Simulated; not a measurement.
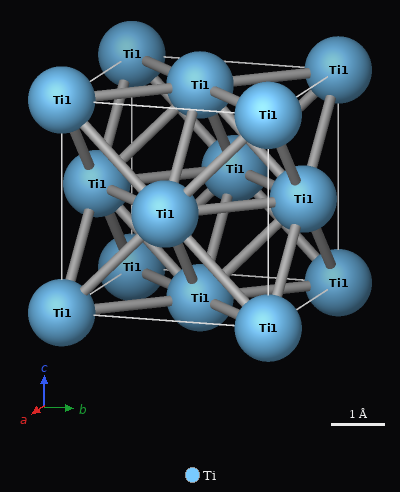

**Figure 1.** The structure (ball-and-stick view of the cell 4 times as large as that of the calculation, set on its symmetry axes, seen slightly off an axis; atoms are numbered from 1 in the order of the input).

## Two runs on Ti

System: Ti (Fm-3m, 1 atom in the cell).
Method of the first run: DFT HSE06, scalar-relativistic, plane waves, PAW, no spin polarisation.

The structure was made by a generator; it need not be a known phase. Text and figures count atoms from 1; the logs count them from 0 in places.

## Input, the first run
```yaml
crystal:
  lattice:
    - [0.0, 2.0589857413, 2.0589857413]
    - [2.0589857413, 0.0, 2.0589857413]
    - [2.0589857413, 2.0589857413, 0.0]
  atoms:
    - { symbol: Ti, position: [0.0, 0.0, 0.0] }
basis:
  ecutwfc: 420
  ecutrho_ratio: 4
kpoints:
  mp_grid: { grid: [10, 10, 10] }
hamiltonian:
  xc: hse06
scf:
  occupations: { method: gaussian, width: 0.05 }
output:
  forces: true
  stress: true
  eigenvalues: true
```

Hardware: 4 threads of an x86-64 CPU, shared host.

## Output, shortened to warnings, some set-up lines, iterations and results (the first run)
```
Warning: output.stress: scf.convergence.dr2_threshold = 1e-7 eV (the SCF's general default) is looser than the 1e-10 eV advised for a printed stress (1e-10 eV for each atom of the cell: 1). What an SCF threshold leaves in a stress goes as its square root, and in the free energy as the threshold itself, and one threshold admits the most on a small cell: of the crystals measured, under no hybrid …
Warning: output.stress: scf.exx.energy_threshold = 1e-6 eV is looser than the 1e-8 eV advised for a stress under a hybrid functional (1e-8 eV for each atom of the cell: 1). Every SCF of the exchange loop can meet its threshold on dr2 while the loop round them stops early: no threshold on dr2 bounds what that leaves in the stress. Set scf.exx.energy_threshold to 1e-8 eV or tighter. The threshold …
Basis set: ecut = 420 eV, 331 PW (Γ), exchange–correlation on 40×40×40 points (8 copies of the dense FFT grid, shifted against one another)
Symmetry: 48 space group operations
k-points: 47 of 1000
Initial density: superposition of atomic densities (neutral atoms: chi_scale 0, normalization atom), corrected by the library's trained network
[...]
SCF iter   1: F=—  HF=-2499.610454 eV  |F-HF|=—  |Δ(HF+E_count)|=         —  Δρ=1.76e-3  dr2=1.29e-4  ethr=1.77e-3  ⟨swp⟩=4.7  Hψ=1712  notcnv=0
SCF iter   2: F=—  HF=-2499.610844 eV  |F-HF|=—  |Δ(HF+E_count)|=   3.90e-4  Δρ=8.72e-4  dr2=3.02e-5  ethr=1.07e-6  ⟨swp⟩=3.8  Hψ=1165  notcnv=0
SCF iter   3: F=—  HF=-2499.610933 eV  |F-HF|=—  |Δ(HF+E_count)|=   8.91e-5  Δρ=2.88e-4  dr2=8.99e-6  ethr=2.52e-7  ⟨swp⟩=3.0  Hψ=843  notcnv=0
SCF iter   4: F=—  HF=-2499.610934 eV  |F-HF|=—  |Δ(HF+E_count)|=   1.42e-6  Δρ=3.09e-5  dr2=8.22e-8  ethr=8.95e-10  ⟨swp⟩=4.0  Hψ=1934  notcnv=0
SCF iter   5: F=—  HF=-2499.610934 eV  |F-HF|=—  |Δ(HF+E_count)|=   3.54e-8  Δρ=4.43e-6  dr2=2.82e-9  ethr=6.85e-10  ⟨swp⟩=3.0  Hψ=836  notcnv=0
[... 9 lines ...]
SCF iter   1: F=—  HF=-2498.880492 eV  |F-HF|=—  |Δ(HF+E_count)|=         —  Δρ=2.27e-4  dr2=9.44e-6  ethr=3.04e-6  ⟨swp⟩=2.6  Hψ=987  notcnv=0
SCF iter   2: F=—  HF=-2498.880490 eV  |F-HF|=—  |Δ(HF+E_count)|=   2.30e-6  Δρ=4.02e-5  dr2=5.17e-7  ethr=6.03e-8  ⟨swp⟩=3.1  Hψ=931  notcnv=0
SCF iter   3: F=—  HF=-2498.880492 eV  |F-HF|=—  |Δ(HF+E_count)|=   1.96e-6  Δρ=1.90e-5  dr2=3.98e-8  ethr=8.43e-10  ⟨swp⟩=4.0  Hψ=1378  notcnv=0
SCF iter   4: F=-2498.880492 eV  HF=-2498.880492 eV  |F-HF|=2.73e-9  |Δ(HF+E_count)|=   5.63e-8  Δρ=5.93e-6  dr2=4.23e-9  ethr=2.25e-10  ⟨swp⟩=3.9  Hψ=933  notcnv=0
SCF 3 converged in 4 iterations: F = -2498.880492 eV  dr2 = 4.23e-9
  Residual-converged pass: ⟨swp⟩=2.7  Hψ=822  notcnv=0  max |occ|·‖R‖ = 2.4e-6 eV (tolerance 2.4e-6 eV)  dr2=4.29e-9  dr2_onsite=7.67e-10  max |Δocc| = 3.5e-11
hybrid outer 2: dexx = +2.386e-6 eV, tail = 2.84e-8 eV, Δε = 7.42e-3 eV (about 1.74e-4 eV left of the loop's levels)
hybrid SCF converged: 2 outer / 10 inner (+6 warm-up), last move |dexx| = 2.39e-6 eV, tail = 2.84e-8 eV
Stability not checked: this state was not tested for a lower state beside it, because the functional holds exact exchange (a hybrid, or Hartree-Fock), whose exchange loop this test does not read (fock_operator; see scf.lower_state_search)
Free energy (F): -2498.880492 eV
Frozen-core exchange: fock
Harris-Foulkes:  -2498.880492 eV  (|F-HF|=2.73e-9)
Internal energy: -2498.878901 eV  (E = F + TS)
E sigma→0 (E₀):  -2498.879696 eV
Entropy (-TS):   -0.001591 eV (-1.591 meV/atom)
Fermi energy:    13.129308 eV
--- Per-component energies (eV) ---
  E_band       = -189.322592
  E_kinetic    = 271.500690
  E_local      = -804.981441  (includes V_loc(G=0)·N_el)
  E_nonlocal   = 4.826089
  E_hartree    = 327.491811
  E_xc         = -78.857344
  E_vxc        = -97.672843  (∫ρ·V_xc dr)
  E_exx        = -39.053382  (= α·E_x^exact, valence–valence)
  E_paw        = -1025.310788  (= ΣΔE_a)
  E_vpaw       = -139.870272  (= ΣTr[D̂ρ^β])
  E_aug_tail   = 0.000104  (compensation charges beyond the density's cutoff)
  E_ewald      = -1154.322702
  E_core_change = -0.171938  (= ΣΔE_core)
  E_smearing   = -0.001591  (= −TS)
  E_closure    = 0.000000  (closes the sum)
  Σ components = -2498.880492   (vs F -2498.880492, Δ=-4.55e-13)
--- Forces (eV/Å), atoms counted from 1 ---
  atom   1  Ti    -0.00000000     0.00000000     0.00000000
  max |Σ_I F_I| component: 7.40e-32 eV/Å
--- Stress (GPa, compression-positive) ---
       -0.866015      -0.000000       0.000000
       -0.000000      -0.866015       0.000000
        0.000000       0.000000      -0.866015
  P = ⅓ Tr σ = -0.8660 GPa (-8.660 kbar)
```

For the second run the input was changed thus:
```diff
-    - [0.0, 2.0589857413, 2.0589857413]
-    - [2.0589857413, 0.0, 2.0589857413]
-    - [2.0589857413, 2.0589857413, 0.0]
+    - [0.0, 2.055015618, 2.055015618]
+    - [2.055015618, 0.0, 2.055015618]
+    - [2.055015618, 2.055015618, 0.0]
```

How does the second run compare with the first run?

With the same functional and potentials, the second run lies 0.33 meV per atom lower. The pressure goes from −0.87 to −0.16 GPa. The volume per atom goes from 17.46 to 17.36 Å³. The cell is scaled evenly with the atoms at fixed fractional positions, so −ΔP/Δ ln V estimates the bulk modulus midway between the two volumes: about 120 GPa. The number of SCF iterations is the same.

## Output, shortened to warnings, some set-up lines, iterations and results (the second run)
```
Warning: output.stress: scf.convergence.dr2_threshold = 1e-7 eV (the SCF's general default) is looser than the 1e-10 eV advised for a printed stress (1e-10 eV for each atom of the cell: 1). What an SCF threshold leaves in a stress goes as its square root, and in the free energy as the threshold itself, and one threshold admits the most on a small cell: of the crystals measured, under no hybrid …
Warning: output.stress: scf.exx.energy_threshold = 1e-6 eV is looser than the 1e-8 eV advised for a stress under a hybrid functional (1e-8 eV for each atom of the cell: 1). Every SCF of the exchange loop can meet its threshold on dr2 while the loop round them stops early: no threshold on dr2 bounds what that leaves in the stress. Set scf.exx.energy_threshold to 1e-8 eV or tighter. The threshold …
Basis set: ecut = 420 eV, 331 PW (Γ), exchange–correlation on 40×40×40 points (8 copies of the dense FFT grid, shifted against one another)
Symmetry: 48 space group operations
k-points: 47 of 1000
Initial density: superposition of atomic densities (neutral atoms: chi_scale 0, normalization atom), corrected by the library's trained network
[...]
SCF iter   1: F=—  HF=-2499.610764 eV  |F-HF|=—  |Δ(HF+E_count)|=         —  Δρ=1.77e-3  dr2=1.25e-4  ethr=1.77e-3  ⟨swp⟩=4.7  Hψ=1717  notcnv=0
SCF iter   2: F=—  HF=-2499.611147 eV  |F-HF|=—  |Δ(HF+E_count)|=   3.82e-4  Δρ=8.87e-4  dr2=3.05e-5  ethr=1.05e-6  ⟨swp⟩=3.8  Hψ=1163  notcnv=0
SCF iter   3: F=—  HF=-2499.611239 eV  |F-HF|=—  |Δ(HF+E_count)|=   9.22e-5  Δρ=2.44e-4  dr2=8.16e-6  ethr=2.54e-7  ⟨swp⟩=3.0  Hψ=842  notcnv=0
SCF iter   4: F=—  HF=-2499.611237 eV  |F-HF|=—  |Δ(HF+E_count)|=   1.26e-6  Δρ=3.26e-5  dr2=8.14e-8  ethr=7.53e-10  ⟨swp⟩=3.8  Hψ=1912  notcnv=0
SCF iter   5: F=—  HF=-2499.611238 eV  |F-HF|=—  |Δ(HF+E_count)|=   3.28e-8  Δρ=6.26e-6  dr2=3.00e-9  ethr=6.78e-10  ⟨swp⟩=3.0  Hψ=814  notcnv=0
[... 9 lines ...]
SCF iter   1: F=—  HF=-2498.880821 eV  |F-HF|=—  |Δ(HF+E_count)|=         —  Δρ=2.37e-4  dr2=1.05e-5  ethr=3.14e-6  ⟨swp⟩=2.6  Hψ=987  notcnv=0
SCF iter   2: F=—  HF=-2498.880818 eV  |F-HF|=—  |Δ(HF+E_count)|=   2.68e-6  Δρ=4.00e-5  dr2=5.34e-7  ethr=6.77e-8  ⟨swp⟩=3.1  Hψ=926  notcnv=0
SCF iter   3: F=—  HF=-2498.880820 eV  |F-HF|=—  |Δ(HF+E_count)|=   2.01e-6  Δρ=1.97e-5  dr2=4.48e-8  ethr=8.19e-10  ⟨swp⟩=4.0  Hψ=1386  notcnv=0
SCF iter   4: F=-2498.880820 eV  HF=-2498.880820 eV  |F-HF|=2.11e-9  |Δ(HF+E_count)|=   5.31e-8  Δρ=5.64e-6  dr2=3.48e-9  ethr=2.66e-10  ⟨swp⟩=3.9  Hψ=962  notcnv=0
SCF 3 converged in 4 iterations: F = -2498.880820 eV  dr2 = 3.48e-9
  Residual-converged pass: ⟨swp⟩=2.6  Hψ=802  notcnv=0  max |occ|·‖R‖ = 2.4e-6 eV (tolerance 2.4e-6 eV)  dr2=3.52e-9  dr2_onsite=6.93e-10  max |Δocc| = 1.8e-11
hybrid outer 2: dexx = +2.452e-6 eV, tail = 2.71e-8 eV, Δε = 8.37e-3 eV (about 1.90e-4 eV left of the loop's levels)
hybrid SCF converged: 2 outer / 10 inner (+6 warm-up), last move |dexx| = 2.45e-6 eV, tail = 2.71e-8 eV
Stability not checked: this state was not tested for a lower state beside it, because the functional holds exact exchange (a hybrid, or Hartree-Fock), whose exchange loop this test does not read (fock_operator; see scf.lower_state_search)
Free energy (F): -2498.880820 eV
Frozen-core exchange: fock
Harris-Foulkes:  -2498.880820 eV  (|F-HF|=2.11e-9)
Internal energy: -2498.879222 eV  (E = F + TS)
E sigma→0 (E₀):  -2498.880021 eV
Entropy (-TS):   -0.001599 eV (-1.599 meV/atom)
Fermi energy:    13.218297 eV
--- Per-component energies (eV) ---
  E_band       = -188.145745
  E_kinetic    = 271.664246
  E_local      = -801.840201  (includes V_loc(G=0)·N_el)
  E_nonlocal   = 4.838499
  E_hartree    = 326.481429
  E_xc         = -78.898458
  E_vxc        = -97.728312  (∫ρ·V_xc dr)
  E_exx        = -39.067687  (= α·E_x^exact, valence–valence)
  E_paw        = -1025.332454  (= ΣΔE_a)
  E_vpaw       = -139.906032  (= ΣTr[D̂ρ^β])
  E_aug_tail   = 0.000102  (compensation charges beyond the density's cutoff)
  E_ewald      = -1156.552759
  E_core_change = -0.171938  (= ΣΔE_core)
  E_smearing   = -0.001599  (= −TS)
  E_closure    = 0.000000  (closes the sum)
  Σ components = -2498.880820   (vs F -2498.880820, Δ=4.55e-13)
--- Forces (eV/Å), atoms counted from 1 ---
  atom   1  Ti    -0.00000000     0.00000000     0.00000000
  max |Σ_I F_I| component: 6.57e-32 eV/Å
--- Stress (GPa, compression-positive) ---
       -0.159433       0.000000      -0.000000
        0.000000      -0.159433       0.000000
        0.000000       0.000000      -0.159433
  P = ⅓ Tr σ = -0.1594 GPa (-1.594 kbar)
```

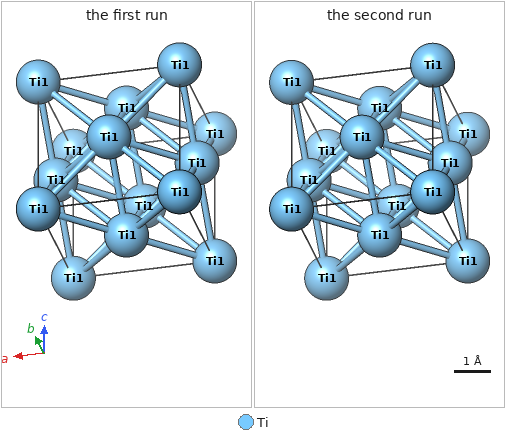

**Figure 2.** The two input geometries at one scale (ball-and-stick view of the cell 4 times as large as that of the calculation, set on its symmetry axes, seen at an oblique angle). No atom moves by more than 0.005 Å relative to the cell. Cell: a = b = c 4.118 → 4.110 Å (−0.2 %). Volume −0.6 %. Among the contacts that change: Ti1–Ti1 2.912 → 2.906 Å.

## The two runs side by side

| quantity | the first run | the second run |
| --- | --- | --- |
| outcome | converged | converged |
| free energy per atom (eV) | −2498.8805 | −2498.8808 |
| energy per atom, smearing taken to zero (eV) | −2498.8797 | −2498.8800 |
| gap on the mesh (eV) | 0.00 | 0.00 |
| pressure (GPa) | −0.87 | −0.16 |
| volume per atom (Å³) | 17.46 | 17.36 |
| largest force (eV/Å) | 0.000 | 0.000 |
| SCF iterations | 16 | 16 |
| irreducible k-points | 47 | 47 |
| plane waves at Γ | 331 | 331 |
| wall time (shared host) | 13 s | 12 s |

For both runs: Warnings: the exchange loop's threshold is looser than advised for the stress; the SCF threshold is looser than advised for the printed stress.
